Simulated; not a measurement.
# Calculations on ThN

Part 1: Relaxation

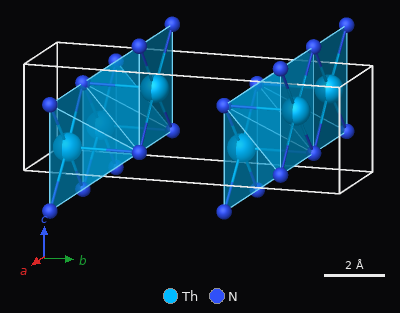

A crystal of ThN (built on the CrB type), before the relaxation. Style: polyhedral. Shown: the conventional cell (2 times the calculation's cell), slightly off an axis. Lengths and directions refer to the drawn axes.

Case: volume × 1.020.

Computed with DFT PBEsol, scalar-relativistic, plane waves, PAW.

The input:
```yaml
crystal:
  lattice:
    - [1.7422529986, -5.5719422617, 0.0]
    - [1.7422529986, 5.5719422617, 0.0]
    - [0.0, 0.0, 3.6493030203]
  atoms:
    - { symbol: Th, position: [0.8621329704, 0.1378670296, 0.25] }
    - { symbol: Th, position: [0.1378670296, 0.8621329704, 0.75] }
    - { symbol: "N", position: [0.6344677425, 0.3655322575, 0.25] }
    - { symbol: "N", position: [0.3655322575, 0.6344677425, 0.75] }
basis:
  ecutwfc: 420
  ecutrho_ratio: 4
kpoints:
  mp_grid: { grid: [10, 10, 8] }
hamiltonian:
  xc: pbesol
scf:
  occupations: { method: gaussian, width: 0.05 }
output:
  forces: true
  stress: true
  eigenvalues: true
relax:
  f_tol: 0.01
  max_steps: 40
  cell: { stress_tol: 0.1, fix: [volume] }
```

Run as
```bash
dft run input.yaml --threads 4 --pin off --max-ram 4096MiB --backend cpu --events-out ev --progress --plain --runs-dir out
```

Question: What does the optimiser find from here?

Answer: After 3 accepted moves (6 points after the start) the energy has fallen by 9.4 meV per cell of the calculation. Largest force component: 0.16 eV/Å at the start, 0.0021 eV/Å at the end. Pressure: −3.15 GPa at the start and −0.93 GPa at the end. The line search rejected the trial step at point 1 of the run, counted from 0. At 2 points the geometry stayed and the basis and grid were re-selected for the new cell (energy shift of 0.1 meV per cell of the calculation at most each time). The largest moves relative to the cell, 0.026 Å, are those of N3 and N4. N3 goes along −b. By element the largest moves are N 0.026 Å, Th 0.016 Å. The drawn cell changes at constant volume: a 3.485 → 3.480 Å (−0.1 %), b 11.144 → 11.267 Å (+1.1 %), c 3.649 → 3.614 Å (−1.0 %). Near-neighbour distances that change, for instance: Th1–Th2 3.574 → 3.622 Å, Th1–N3 2.537 → 2.523 Å, Th1–N4 2.523 → 2.509 Å, Th1–Th2 (another image) 3.551 → 3.537 Å. The space group stays Cmcm (No. 63). Cost: 30 s on 4 threads of Arm Neoverse V2, on a shared host, peak memory 0.55 GiB.

The structure at the end:

```xyz
4
Lattice="1.7402 -5.6333 0.0000 1.7402 5.6333 0.0000 0.0000 0.0000 3.6137" Properties=species:S:1:pos:R:3 pbc="T T T"
Th    1.7402   -4.0637    0.9034
Th    1.7402    4.0637    2.7103
N     1.7402   -1.5411    0.9034
N     1.7402    1.5411    2.7103
```

After the run, drawn alike:

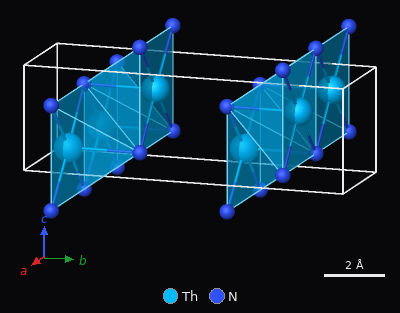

Part 2: Relaxation

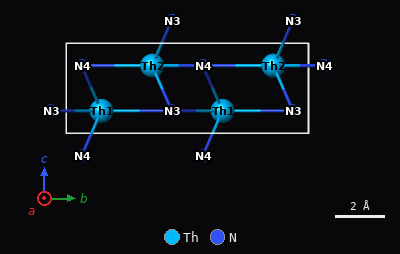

A crystal of ThN (built on the CrB type) (coarse preliminary run), before the relaxation. The picture is a ball-and-stick view of the conventional cell (2 times the calculation's cell), seen along the a axis. Lengths and directions refer to the drawn axes.

Theory: DFT PBEsol, scalar-relativistic, plane waves, PAW.

The input:
```yaml
crystal:
  lattice:
    - [1.8727127522, -4.9487104156, 0.0]
    - [1.8727127522, 4.9487104156, 0.0]
    - [0.0, 0.0, 3.6905935414]
  atoms:
    - { symbol: Th, position: [0.85475, 0.14525, 0.25] }
    - { symbol: Th, position: [0.14525, 0.85475, 0.75] }
    - { symbol: "N", position: [0.564, 0.436, 0.25] }
    - { symbol: "N", position: [0.436, 0.564, 0.75] }
basis:
  ecutwfc: 420
  ecutrho_ratio: 4
kpoints:
  mp_grid: { grid: [6, 6, 6] }
hamiltonian:
  xc: pbesol
scf:
  occupations: { method: gaussian, width: 0.05 }
output:
  forces: true
  stress: true
  eigenvalues: true
relax:
  f_tol: 0.04
  max_steps: 40
  cell: { stress_tol: 0.4, fix: [volume] }
```

Command:
```bash
dft run input.yaml --threads 4 --pin off --max-ram 4096MiB --backend cpu --events-out ev --progress --plain --runs-dir out
```

Q: Predict the outcome.

A: The largest moves relative to the cell, 0.75 Å, are those of N3 and N4. N4 goes along +b. By element the largest moves are N 0.75 Å, Th 0.10 Å. The drawn cell changes at constant volume: a 3.745 → 3.452 Å (−7.8 %), b 9.897 → 10.928 Å (+10.4 %), c 3.691 → 3.626 Å (−1.7 %). Among the contacts that change: Th1–N3 2.792 → 3.410 Å, Th1–N3 (another image) 2.878 → 2.523 Å, Th1–Th1 3.745 → 3.452 Å, Th1–N4 2.749 → 2.504 Å. The space group stays Cmcm (No. 63). The energy falls by 4.102 eV per cell of the calculation in 7 accepted moves (9 points after the start). Largest force component: 3.6 eV/Å at the start, 0.0041 eV/Å at the end. Pressure: −9.04 GPa at the start and 0.86 GPa at the end. At 2 points the geometry stayed and the basis and grid were re-selected for the new cell (energy shift of 13.9 meV per cell of the calculation at most each time).

The structure at the end:

```
Th N
1.0
     1.72606   -5.46420    0.00000
     1.72606    5.46420    0.00000
     0.00000    0.00000    3.62641
Th N
2 2
Direct
  0.86369 0.13631 0.25000
  0.13631 0.86369 0.75000
  0.63283 0.36717 0.25000
  0.36717 0.63283 0.75000
```

After the run, drawn alike:

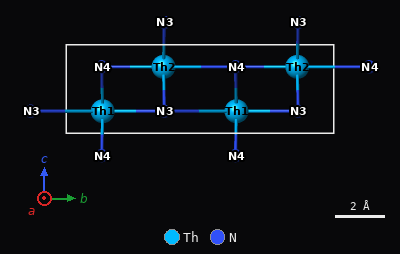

Part 3: A change

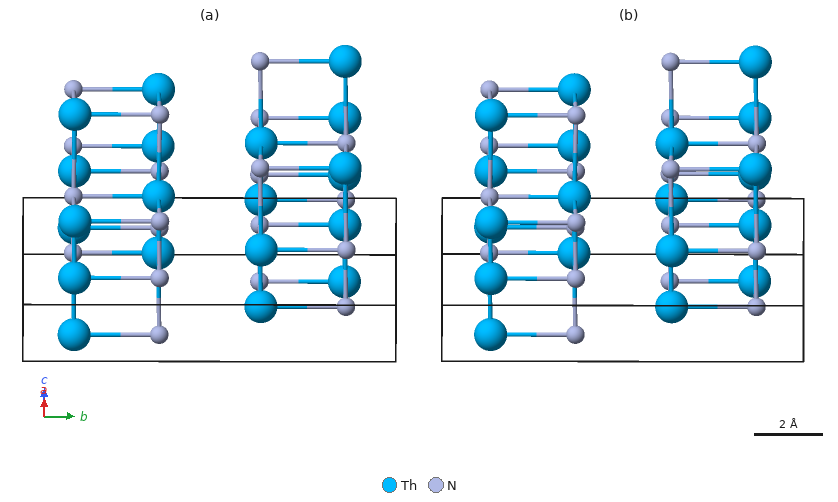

Left: a crystal of ThN (built on the CrB type). Right: the same structure after one change, at the same scale. Style: ball-and-stick. Shown: the conventional cell (2 times the calculation's cell), repeated 2 × 1 × 2 with one cell outlined, from a free direction. Lengths and directions refer to the drawn axes.

The calculation used DFT PBEsol, scalar-relativistic, plane waves, PAW. Set-up: plane-wave cutoff 420 eV; k-point mesh 10 × 10 × 8; occupations gaussian; smearing width 0.05 eV; no spin polarisation.

Question: What distinguishes the right structure from the left one?

Answer: The volume is changed by −3.9 %. The cell's shape and the atoms are relaxed at that volume.

Question: And its effect?

Answer: Cell: a 3.460 → 3.418 Å (−1.2 %), b 11.062 → 10.725 Å (−3.0 %), c 3.625 → 3.639 Å (+0.4 %). Volume −3.9 %. The largest moves relative to the cell, 0.040 Å, are those of N atoms. By element the largest moves are N 0.040 Å, Th 0.029 Å. Near-neighbour distances before and after: N–Th 2.506 → 2.497 Å, N–Th 2.523 → 2.515 Å. The space group stays Cmcm (No. 63). Energy change: +6.5 meV per atom. Pressure: 0.1 GPa before, 3.3 GPa after.

Part 4: Distortion

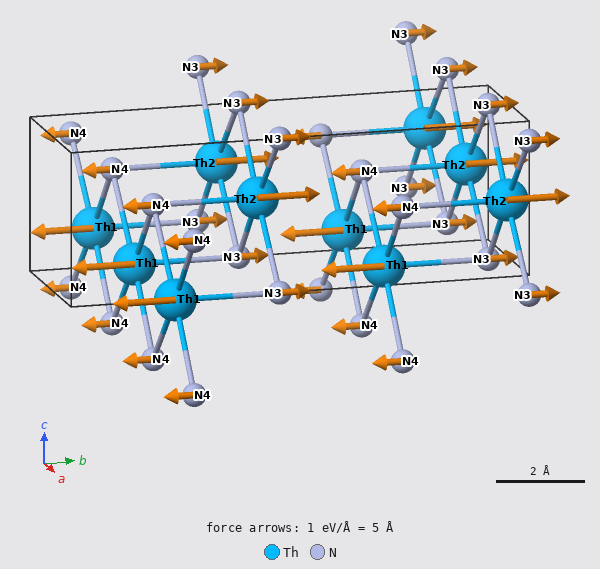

A changed version of solid ThN (built on the CrB type), with the computed forces as orange arrows. Besides, the cell is strained by −1.9 % along b and none across it (volume −1.9 %). Style: ball-and-stick. Shown: the conventional cell (2 times the calculation's cell), repeated 2 × 1 × 1 with one cell outlined, slightly off an axis. Lengths and directions refer to the drawn axes.

Level of theory: DFT PBEsol, scalar-relativistic, plane waves, PAW. Settings: plane-wave cutoff 420 eV; k-point mesh 10 × 10 × 8; occupations gaussian; smearing width 0.05 eV; no spin polarisation.

Q: How do the forces relate to the distortion?

A: The atoms keep their fractional coordinates. No relaxation follows. It costs 4.3 meV per atom. The pressure goes from 0.1 to 2.3 GPa. The principal stresses (compression positive) are 4.0 GPa along b, 1.9 GPa along c, 1.0 GPa along a. The largest forces, 0.3 eV/Å, act on Th1 and Th2; on Th1 it points along −b. Some distances before and after: N–Th 2.523 → 2.470 Å. The space group stays Cmcm (No. 63).
